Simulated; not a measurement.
**Band-structure calculation, with input and output: MgF2**

- system: MgF2 (P4₂/mnm, 6 atoms in the cell)
- method: DFT, PBE, plane waves, PAW, no spin polarisation

The structure was built on a prototype by a generator. The geometry comes from this level: r2SCAN (a point of a series of strains). It belongs to a series of runs on one base structure; here: epitaxial_xy strain +1.0%.

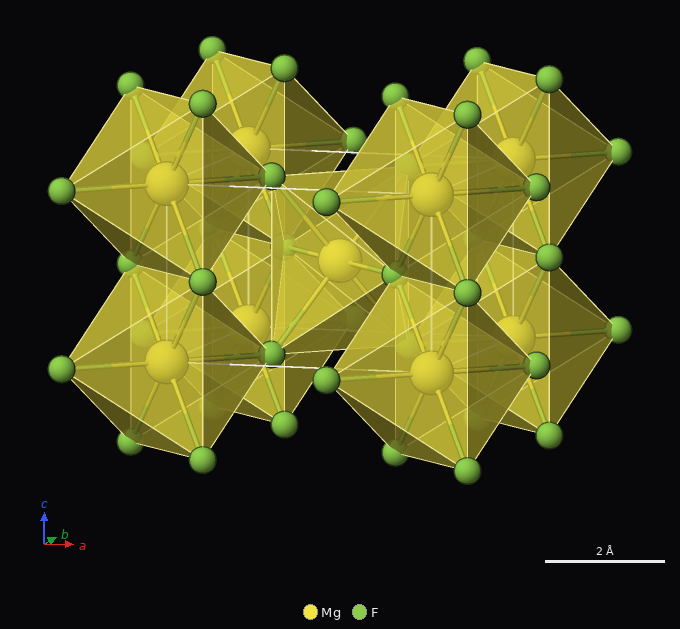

The structure as given in the input (polyhedral view of the cell of the calculation, seen slightly off an axis; polyhedra are completed across the faces of the cell). An atom can appear more than once, as a periodic image.

**The input**
```yaml
crystal:
  lattice:
    - [4.6682361545, 0.0, 0.0]
    - [0.0, 4.6682361545, 0.0]
    - [0.0, 0.0, 3.0276291993]
  atoms:
    - { symbol: Mg, position: [0.0, 0.0, 0.0] }
    - { symbol: Mg, position: [0.5, 0.5, 0.5] }
    - { symbol: F, position: [0.3029505751, 0.3029505751, 0.0] }
    - { symbol: F, position: [0.1970494249, 0.8029505751, 0.5] }
    - { symbol: F, position: [0.8029505751, 0.1970494249, 0.5] }
    - { symbol: F, position: [0.6970494249, 0.6970494249, 0.0] }
kpoints:
  mp_grid: { grid: [6, 6, 8] }
  band_path:
    path:
      - [0.0, 0.0, 0.0]
      - [0.0, 0.5, 0.0]
      - [0.5, 0.5, 0.0]
      - [0.0, 0.0, 0.5]
      - [0.0, 0.5, 0.5]
      - [0.5, 0.5, 0.5]
    npoints: 1
hamiltonian:
  xc: pbe
scf:
  occupations: { method: fermi_dirac, width: 0.02 }
  n_extra_bands: 5
output:
  forces: true
  stress: true
  eigenvalues: true
  write_density: true
  write_potential: true
  elf: true
  volumetric_format: npy
```

Run on 2 threads of AMD EPYC (Zen 3), 1656 GiB of memory available, shared host.

Command:
```bash
dft run input.yaml --threads 2 --pin off --max-ram 29491MiB --backend cpu --events-out ev --progress --plain --runs-dir out
```

**Log**
```
scf.n_extra_bands = 5 over 24 filled bands (N_el = 48.0): the run solves 29 bands
Engine: dft, x86_64-unknown-linux-gnu
Pseudopotentials: kind: paw
Pseudopotential: Mg, paw, valence charge 10, recommended cutoff 420 eV (normal), Mg.paw
Pseudopotential: F, paw, valence charge 7, recommended cutoff 420 eV (normal), F.paw
Functional definition: PBE
  parameter kappa = 0.804
  parameter beta = 0.06672455060314922
  exchange = pbe_x(kappa = kappa, mu = beta*pi^2/3)
  correlation = pbe_c(beta = beta)
Crystal: 6 atoms, lattice volume = 65.979 Å³
Basis set: ecut = 420 eV, 1267 PW (Γ), exchange–correlation on 64×64×48 points (8 copies of the dense FFT grid, shifted against one another)
Bands: 29, of which v1, the nominal top of the filled ones, is band 24 counted from 1 (23 counted from 0)
Symmetry: 16 space group operations
Space group: P42/mnm (ITA 136), of the structure as read, at distance tolerance 4.0e-5 Å
k-points: 50 of 288
Non-local potential: Mg, projectors of the file, l = 0: 3, l = 1: 2, l = 2: 1
Non-local potential: F, projectors of the file, l = 0: 2, l = 1: 2, l = 2: 1
PAW form: soft (Blöchl's): semilocal exchange-correlation on the pseudo side does not see the compensation charge
PAW one-centre angular grid: Mg, 110 points (default); XC on 64 Gauss nodes
PAW one-centre angular grid: F, 110 points (default); XC on 64 Gauss nodes
Initial density: superposition of atomic densities (neutral atoms: chi_scale 0, normalization atom), corrected by the library's trained network
Initial wavefunctions: pseudopotential atomic-orbital guess
Functional: x = pbe(κ = 0.804, μ = 0.2195149727645171), c = pbe(β = 0.06672455060314922)
SCF iter   1: F=—  HF=-7091.081198 eV  |F-HF|=—  |Δ(HF+E_count)|=         —  Δρ=7.10e-4  dr2=2.19e-4  ethr=1.77e-3  ⟨swp⟩=6.2  Hψ=6575  notcnv=0
preconditioner: auto → Resta (q_TF=auto, 2.587 Å⁻¹)  ε∞=2.8  [insulator: Δε(μ)=7.077 eV  Ē_g=19.215 eV  σ=0.020 eV  W_gap=1.00  n_scr=18 (ndim 8)  ℏωp=25.9 eV  f_vac=0.095  D(μ)=0.00/eV (n_scr^D=0)  ε∞_Penn≈2.8]
SCF iter   2: F=—  HF=-7091.081156 eV  |F-HF|=—  |Δ(HF+E_count)|=   4.20e-5  Δρ=3.96e-4  dr2=8.89e-5  ethr=4.57e-7  ⟨swp⟩=2.4  Hψ=3135  notcnv=0  defer=7
SCF iter   3: F=—  HF=-7091.081343 eV  |F-HF|=—  |Δ(HF+E_count)|=   1.87e-4  Δρ=1.62e-4  dr2=1.47e-5  ethr=1.85e-7  ⟨swp⟩=2.0  Hψ=2596  notcnv=0  defer=7
SCF iter   4: F=—  HF=-7091.081340 eV  |F-HF|=—  |Δ(HF+E_count)|=   2.32e-6  Δρ=4.98e-5  dr2=1.02e-6  ethr=3.05e-8  ⟨swp⟩=2.0  Hψ=2467  notcnv=0  defer=7
SCF iter   5: F=—  HF=-7091.081341 eV  |F-HF|=—  |Δ(HF+E_count)|=   8.27e-7  Δρ=2.88e-5  dr2=3.13e-7  ethr=2.12e-9  ⟨swp⟩=2.0  Hψ=2554  notcnv=0  defer=7
SCF iter   6: F=-7091.081342 eV  HF=-7091.081342 eV  |F-HF|=1.24e-9  |Δ(HF+E_count)|=   3.39e-7  Δρ=6.32e-6  dr2=1.18e-8  ethr=2.08e-10  ⟨swp⟩=11.3  Hψ=10478  notcnv=0
SCF 1 converged in 6 iterations: F = -7091.081342 eV  dr2 = 1.18e-8
  greatest PAW one-centre occupation: 1.000 electrons in one spin orbital (limit 2), on the Mg atom at site 1 (counted from 0), in its partial waves of l = 0
```

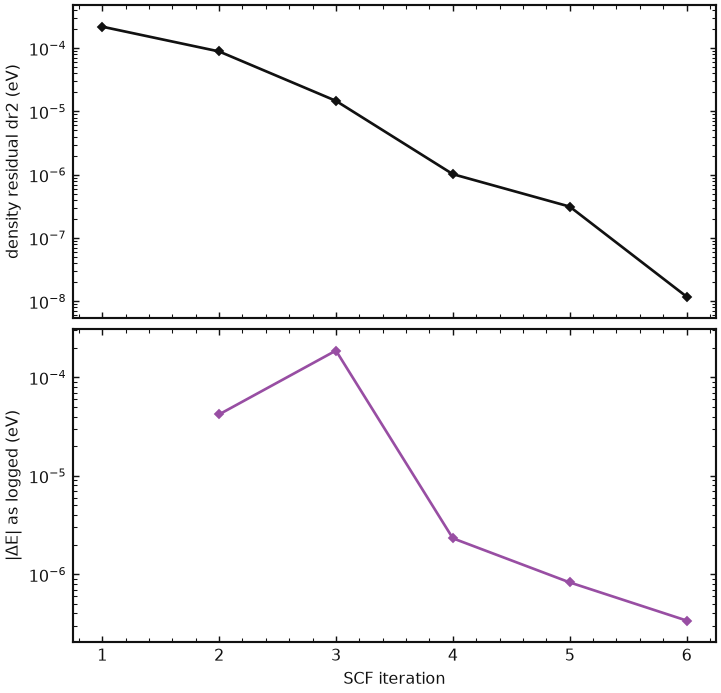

Convergence of the self-consistent field: density residual dr2 and size of the energy change against the SCF iteration. The residual falls at every step.

```
NSCF: frozen V_eff on 6 k-points
SCF converged after 6 iterations
Free energy (F): -7091.081342 eV
Harris-Foulkes:  -7091.081342 eV  (|F-HF|=1.24e-9)
Internal energy: -7091.081342 eV  (E = F + TS)
E sigma→0 (E₀):  -7091.081342 eV
Fermi energy:    5.872004 eV
--- Per-component energies (eV) ---
  E_band       = -823.721640
  E_kinetic    = 987.115438
  E_local      = -5335.756532  (includes V_loc(G=0)·N_el)
  E_nonlocal   = 483.864473
  E_hartree    = 1925.216342
  E_xc         = -380.795714
  E_vxc        = -488.606539  (∫ρ·V_xc dr)
  E_paw        = -1387.876559  (= ΣΔE_a)
  E_vpaw       = -320.785188  (= ΣTr[D̂ρ^β])
  E_aug_tail   = 0.008351  (compensation charges beyond the density's cutoff)
  E_ewald      = -3382.857141
  E_smearing   = -0.000000  (= −TS)
  E_closure    = -0.000000  (closes the sum)
  Σ components = -7091.081342   (vs F -7091.081342, Δ=0.00e0)
--- Forces (eV/Å), atoms counted from 1 ---
  atom   1  Mg     0.00000000    -0.00000000     0.00000000
  atom   2  Mg    -0.00000000     0.00000000     0.00000000
  atom   3  F     -0.02403238    -0.02403238     0.00000000
  atom   4  F      0.02403238    -0.02403238     0.00000000
  atom   5  F     -0.02403238     0.02403238     0.00000000
  atom   6  F      0.02403238     0.02403238     0.00000000
  max |Σ_I F_I| component: 6.94e-18 eV/Å
--- Stress (GPa, compression-positive) ---
        2.769920       0.000000       0.000000
        0.000000       2.769920       0.000000
        0.000000       0.000000       5.142757
  P = ⅓ Tr σ = 3.5609 GPa (35.609 kbar)
--- Band table (eV; the first three rows and the last of 50) ---
  k-point 0: bands = ["-68.5380", "-68.5372", "-35.3135", "-35.3135", "-35.2909", "-35.2909", "-35.2871", "-35.2839", "-18.3745", "-17.5794", "-17.5794", "-17.5121", "-1.7123", "-0.1306", "0.2338", "0.2338", "0.4837", "0.5267", "1.1497", "1.1497", "1.6246", "1.9949", "1.9949", "2.3280", "9.4120", "14.5880", "14.5880", "16.1862", "16.6861"]
  k-point 1: bands = ["-68.5376", "-68.5369", "-35.3117", "-35.3117", "-35.2939", "-35.2910", "-35.2907", "-35.2907", "-18.3162", "-17.5698", "-17.5698", "-17.5158", "-1.6116", "-0.0249", "0.2837", "0.2837", "0.3669", "0.4319", "1.0046", "1.0046", "1.3264", "1.9449", "1.9449", "2.2563", "9.8812", "14.9425", "14.9425", "16.3921", "16.7190"]
  k-point 2: bands = ["-68.5367", "-68.5361", "-35.3102", "-35.3081", "-35.3070", "-35.3070", "-35.2904", "-35.2904", "-18.1593", "-17.5463", "-17.5463", "-17.5397", "-1.3362", "0.0273", "0.2426", "0.2747", "0.3703", "0.3703", "0.6994", "0.7308", "0.7308", "1.8031", "1.8031", "2.0388", "11.0592", "15.8307", "15.8307", "16.4851", "16.8449"]
  k-point 49: bands = ["-68.5351", "-68.5351", "-35.3327", "-35.3327", "-35.2994", "-35.2994", "-35.2913", "-35.2913", "-17.7080", "-17.7080", "-17.5520", "-17.5520", "-1.3658", "-1.3658", "-0.6414", "-0.6414", "0.8581", "0.8581", "0.9185", "0.9185", "1.7202", "1.7202", "1.8385", "1.8385", "15.5172", "15.5172", "15.6500", "15.6500", "16.9650"]
```

**File rho_z.tsv**
```
# z_ang	rho[e/angstrom^3]
# format = dft-planar-average/11
# lattice	4.668236154	0.000000000	0.000000000
# lattice	0.000000000	4.668236154	0.000000000
# lattice	0.000000000	0.000000000	3.027629199
# sites	6
# site	12	0.000000000	0.000000000	0.000000000
# site	12	2.334118077	2.334118077	1.513814600
# site	9	1.414244828	1.414244828	0.000000000
# site	9	0.919873250	3.748362905	1.513814600
# site	9	3.748362905	0.919873250	1.513814600
# site	9	3.253991327	3.253991327	0.000000000
0.000000	1.429863e0
0.126151	1.300328e0
0.252302	9.822412e-1
0.378454	6.320399e-1
0.504605	3.776752e-1
0.630756	2.501322e-1
0.756907	2.153032e-1
0.883059	2.501322e-1
1.009210	3.776752e-1
1.135361	6.320399e-1
1.261512	9.822412e-1
1.387663	1.300328e0
1.513815	1.429863e0
1.639966	1.300328e0
1.766117	9.822412e-1
1.892268	6.320399e-1
2.018419	3.776752e-1
2.144571	2.501322e-1
2.270722	2.153032e-1
2.396873	2.501322e-1
2.523024	3.776752e-1
2.649176	6.320399e-1
2.775327	9.822412e-1
2.901478	1.300328e0
```

**File v_z.tsv**
```
# z_ang	v_es[eV]	v_tot[eV]
# format = dft-planar-average/11
# xc	pbe
# density_cutoff_ev	1680
# datasets	Mg=:simpson_from_first_knot:soft	F=:simpson_from_first_knot:soft
# lattice	4.668236154	0.000000000	0.000000000
# lattice	0.000000000	4.668236154	0.000000000
# lattice	0.000000000	0.000000000	3.027629199
# sites	6
# site	12	0.000000000	0.000000000	0.000000000
# site	12	2.334118077	2.334118077	1.513814600
# site	9	1.414244828	1.414244828	0.000000000
# site	9	0.919873250	3.748362905	1.513814600
# site	9	3.748362905	0.919873250	1.513814600
# site	9	3.253991327	3.253991327	0.000000000
0.000000	-1.296631e0	-1.153571e1
0.126151	-8.725143e-1	-1.093054e1
0.252302	3.771517e-1	-9.421320e0
0.378454	2.211847e0	-7.254180e0
0.504605	4.212426e0	-4.770904e0
0.630756	5.916218e0	-2.642641e0
0.756907	6.641792e0	-1.721343e0
0.883059	5.916218e0	-2.642641e0
1.009210	4.212426e0	-4.770904e0
1.135361	2.211847e0	-7.254180e0
1.261512	3.771517e-1	-9.421320e0
1.387663	-8.725143e-1	-1.093054e1
1.513815	-1.296631e0	-1.153571e1
1.639966	-8.725143e-1	-1.093054e1
1.766117	3.771517e-1	-9.421320e0
1.892268	2.211847e0	-7.254180e0
2.018419	4.212426e0	-4.770904e0
2.144571	5.916218e0	-2.642641e0
2.270722	6.641792e0	-1.721343e0
2.396873	5.916218e0	-2.642641e0
2.523024	4.212426e0	-4.770904e0
2.649176	2.211847e0	-7.254180e0
2.775327	3.771517e-1	-9.421320e0
2.901478	-8.725143e-1	-1.093054e1
```

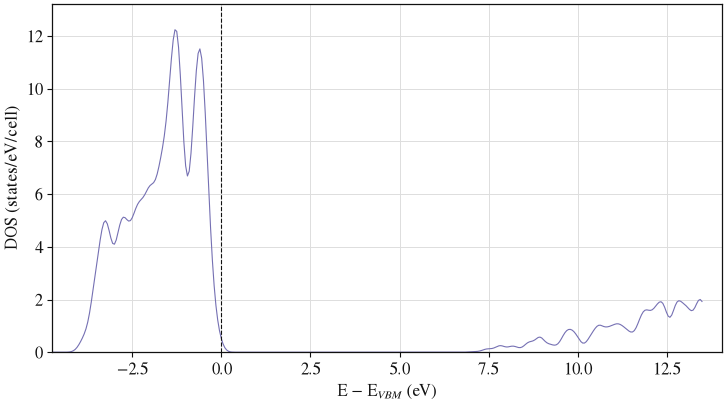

Density of states (the curve is built from the levels of the k mesh with Gaussians 0.3 eV wide, which also blur the band edges), with energies from the valence-band top. There is a gap of 7.08 eV on the k-point mesh. Small ripples come from the finite k-point mesh.

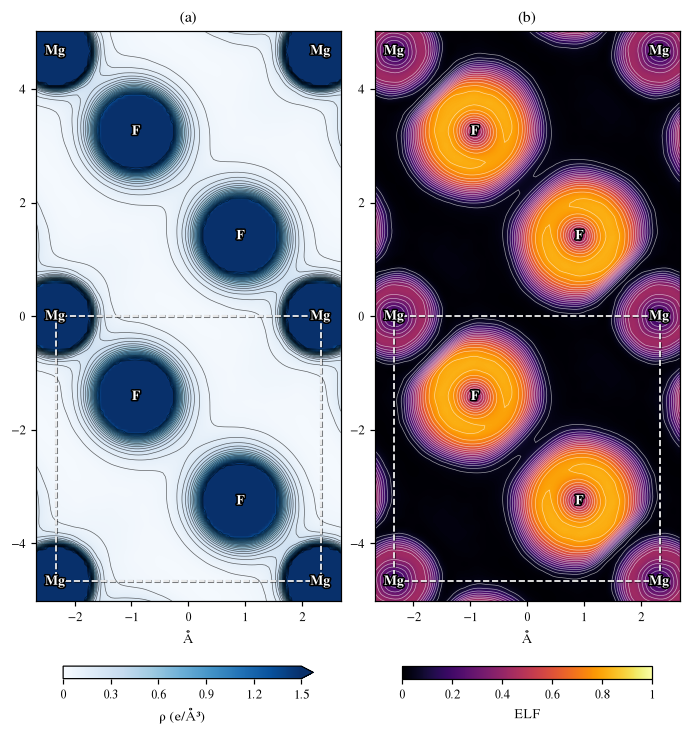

(a) valence charge density (pseudo); (b) ELF on the (001) plane of the conventional cell. The section cuts through Mg and F sites. Mg–F (2.00 Å): the density is about 0.34 e/Å³ at the midpoint; the ELF is about 0.20 at the midpoint, which marks two separate closed shells. Away from the nuclei the density in this plane falls to 0.02 e/Å³ at its lowest. The plotted fields are those of the smooth pseudo-waves, so they aren't physical inside the PAW spheres.

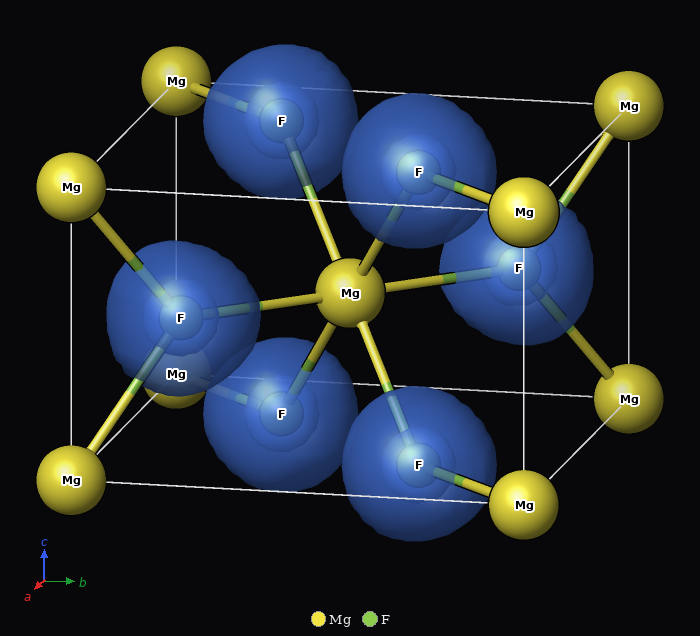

Isosurface of the ELF at 0.75 (blue), seen slightly off an axis. Only the valence region is drawn (cores and ρ < 0.01 e/Å³ removed). Sticks mark near contacts. The outline is the cell set on symmetry axes. Profiles from the grid: Mg–F (2.00 Å): the ELF is about 0.20 at the midpoint, which marks two separate closed shells.

**Summary**

| quantity | value |
| --- | --- |
| outcome | converged |
| space group (tolerance 0.01 Å) | P4₂/mnm (136) |
| electrons treated | 48 |
| free energy | −7091.0813 eV |
| Fermi energy | 5.872 eV |
| gap on the k-point mesh | 7.08 eV |
| pressure | 3.56 GPa |
| largest force (length of the vector) | 0.034 eV/Å |
| wall time | 2.5 s (CPU time 4.6 s) |
| peak memory | 0.49 GiB |
